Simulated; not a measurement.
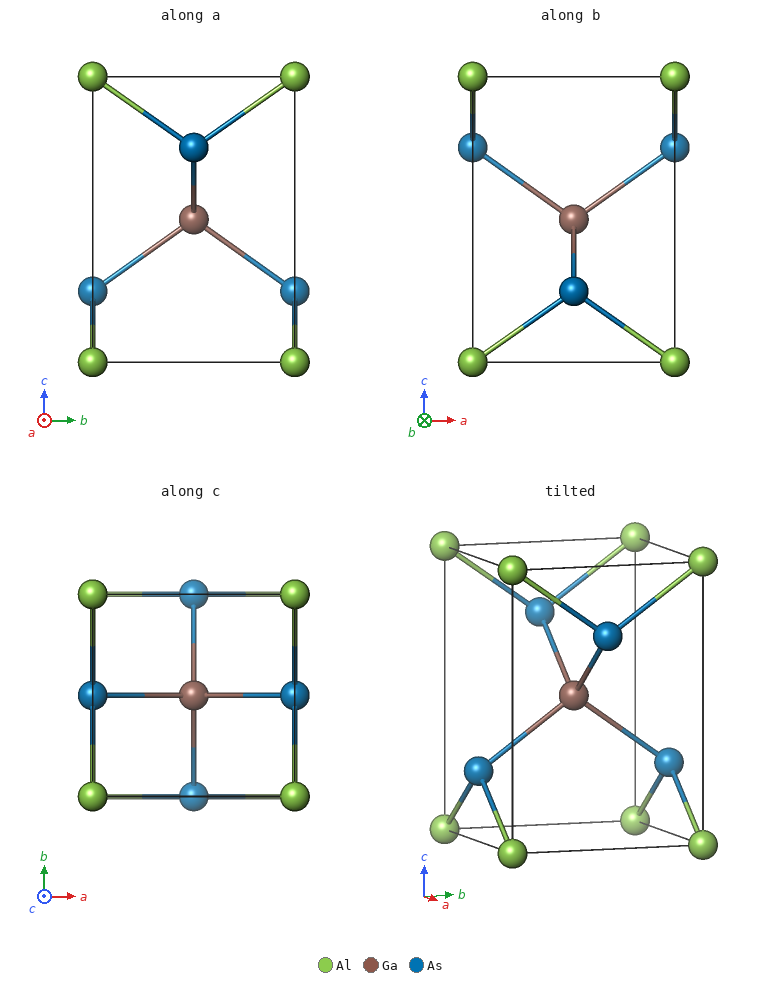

View along the a axis, along the b axis, along the c axis and slightly off an axis, drawn as a ball-and-stick model. Lines trace the edges of the conventional unit cell.

Lattice parameters: a = 4.0584 Å, b = 4.0584 Å, c = 5.7335 Å, α = 90.000°, β = 90.000°, γ = 90.000°.

> Reconstruct the structure as a CIF in P1 with every atom of the cell, with free fractional coordinates to two decimals.

```cif
data_structure
_symmetry_space_group_name_H-M 'P 1'
_symmetry_Int_Tables_number 1
_cell_length_a 4.0584
_cell_length_b 4.0584
_cell_length_c 5.7335
_cell_angle_alpha 90.000
_cell_angle_beta 90.000
_cell_angle_gamma 90.000
_cell_volume 94.43
loop_
_atom_site_label
_atom_site_type_symbol
_atom_site_fract_x
_atom_site_fract_y
_atom_site_fract_z
_atom_site_occupancy
Al1 Al 0.00 0.00 0.00 1
Ga1 Ga 0.50 0.50 0.50 1
As1 As 0.50 0.00 0.25 1
As2 As 0.00 0.50 0.75 1
```

The initial geometry was a structure type filled with these elements by a generator (whether the compound takes this form wasn't checked). It is drawn as it came out of a relaxation with DFT PBE, scalar-relativistic, plane waves, PAW.

Run time: the PBE cell relaxation behind this (4 atoms in its input) took 43 s of wall time on one thread of Intel Xeon at 2.7 GHz, with a peak memory of 0.46 GiB. The command was `dft run input.yaml --threads 1 --pin off --max-ram 2560MiB --backend cpu --events-out ev --progress --plain --runs-dir out`. The host was shared with other jobs. The program was a development build.
